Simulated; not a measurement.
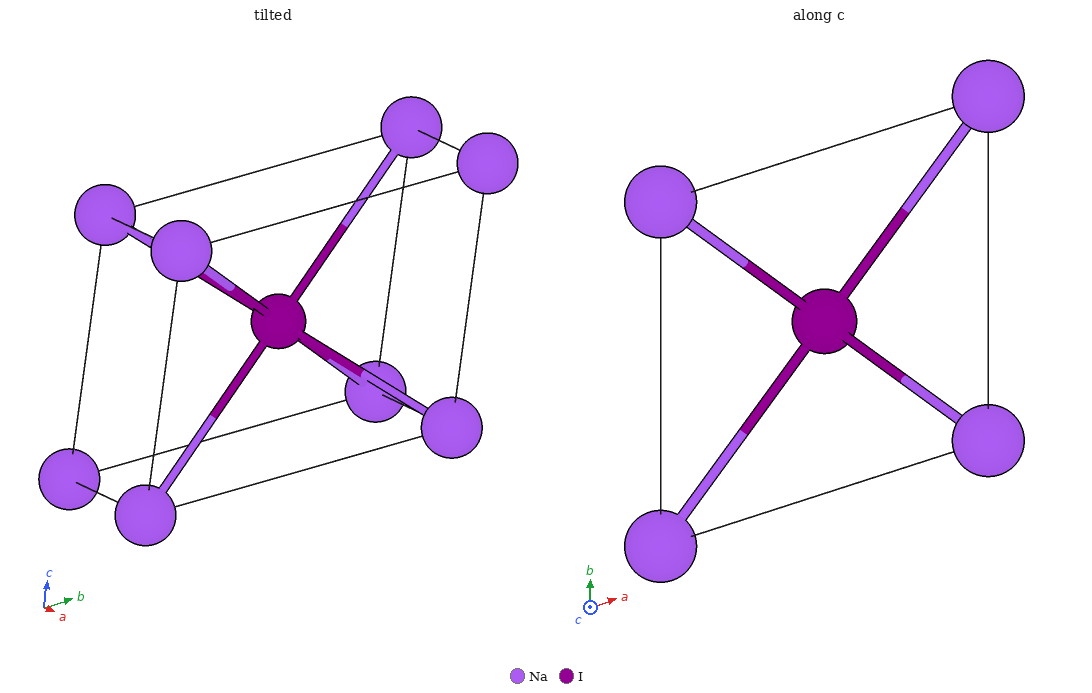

The crystal in a ball-and-stick representation, seen slightly off an axis and along the c axis. The outline marks the simulation cell.

The input file of the run:
```yaml
crystal:
  lattice:
    - [-0.0964071586, 3.2297205553, 3.2297205553]
    - [3.2297205553, -0.0964071586, 3.2297205553]
    - [3.1333133967, 3.1333133967, 0.0]
  atoms:
    - { symbol: Na, position: [0.0, 0.0, 0.0] }
    - { symbol: I, position: [0.5, 0.5, 0.5] }
kpoints:
  mp_grid: { grid: [6, 6, 6] }
  band_path:
    path:
      - [0.0, 0.0, 0.0]
      - [0.5, 0.0, 0.5]
      - [0.625, 0.25, 0.625]
      - [0.375, 0.375, 0.75]
      - [0.5, 0.5, 0.5]
      - [0.5, 0.25, 0.75]
    npoints: 1
hamiltonian:
  xc: hse06
scf:
  occupations: { method: fixed }
  n_extra_bands: 4
output:
  forces: true
  stress: true
  eigenvalues: true
```
Run as:
```sh
dft run input.yaml --threads 4 --pin off --max-ram 3686MiB --backend cpu --events-out ev --progress --plain --runs-dir out
```

Calculation details: DFT, HSE06, plane waves, PAW; E_cut = 420 eV, Brillouin-zone sampling on a 6×6×6 mesh, no spin polarisation.

> Predict the gap.

An insulator at this level, with a gap of 4.53 eV, direct.

> What is the pressure at this volume?

The computed pressure is 0.2 GPa (compressed: it would expand).

The starting point was a structure type filled with these elements by a generator (whether the compound takes this form wasn't checked). The cell was then strained or its atoms displaced on purpose. The program was used for an electronic-structure calculation on it.

The HSE06 single point behind this (2 atoms in its input) needed 28 s of wall time on 4 threads (processor not recorded). The program was a development build.
